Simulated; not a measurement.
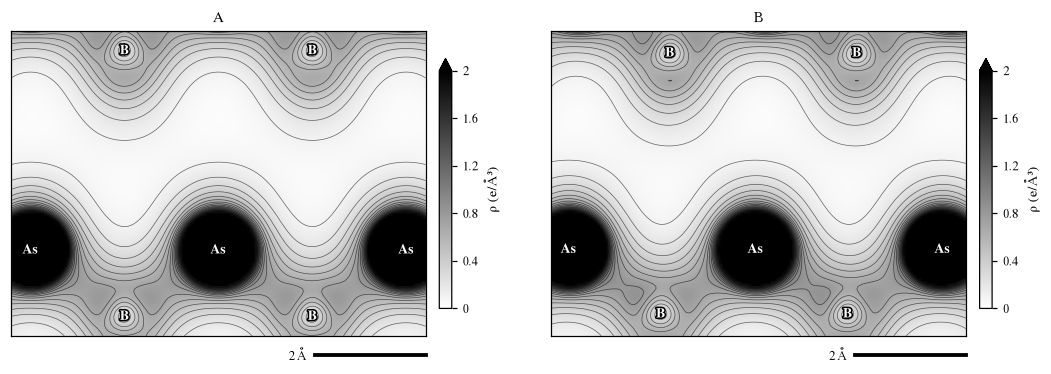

BAs. The valence pseudo-density of two cells that differ in size and shape, on the (101̄) plane of each (indices in the axes of the calculation cell), at one length scale and on one colour scale: A has 13.7 Å³ an atom and B 13.0.

Computed with DFT, PBE, plane waves, PAW.

### What changes from the larger cell to the smaller?

From the larger cell to the smaller, the shortest B–As contact goes from 2.07 to 2.02 Å, and the density at its midpoint from 0.78 to 0.84 e/Å³; the pressure goes from 2.2 to 11 GPa; the Kohn–Sham gap goes from 1.2 eV to 0.95 eV.

Of two timed runs behind this (PBE single point; inputs of 2 atoms), the shorter needed 1 s of wall time and the longer 2.1 s, on 2 threads of AMD EPYC 7R13 (Zen 3). The hosts were shared, and the program was a development build.
